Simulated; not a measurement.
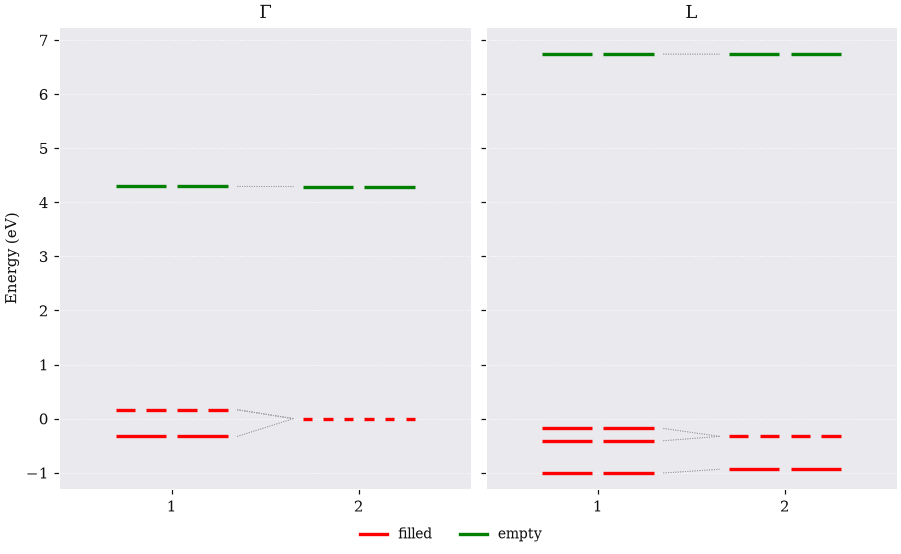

Levels at Γ and L, each bar one state with spin counted. Zero is the valence top without spin-orbit coupling, and the two sets are aligned on the mean of the six top valence states at Γ.

System: rocksalt RbBr, space group Fm-3m, 2 atoms in the primitive cell, relaxed with r2SCAN; cubic a = 6.922 Å. Run without spin-orbit coupling: PBE, built-in PAW set, 6×6×6 k mesh, 420 eV cutoff, Fermi-Dirac smearing of 0.02 eV. Run with it: PBE, built-in PAW set, 6×6×6 k mesh, 420 eV cutoff, fixed occupations. Neither carries moments.

Q: Which column includes spin-orbit coupling?

A: Column 1: it splits levels that are degenerate in column 2.

Q: How does spin-orbit coupling split the valence top at Γ?

A: The threefold valence top at Γ (six states with spin) splits into a fourfold level on top and a twofold one 0.49 eV below it, the split-off level.

Q: What happens to the direct gaps?

A: The vertical gap goes from 4.29 to 4.13 eV at Γ and from 7.07 to 6.92 eV at L. A third of the splitting is 0.16 eV, which accounts for the change at Γ: the fourfold level rises by about that much.

Q: And the smallest gap over all k points computed?

A: It narrows from 4.29 eV (valence top at Γ, conduction bottom at Γ) to 4.13 eV.

LDA, GGA and most meta-GGA functionals understate gaps.

Run times: of two timed runs behind this (inputs of 2 atoms), the shorter needed 2.6 s of wall time and the longer 7.4 s, on 2 threads of Arm Neoverse N1. For example: PBE band structure, 2.6 s. Launch command: `dft run input.yaml --threads 2 --pin off --max-ram 2211MiB --backend cpu --events-out ev --progress --plain --runs-dir out`. The hosts were shared, and the program was a development build.
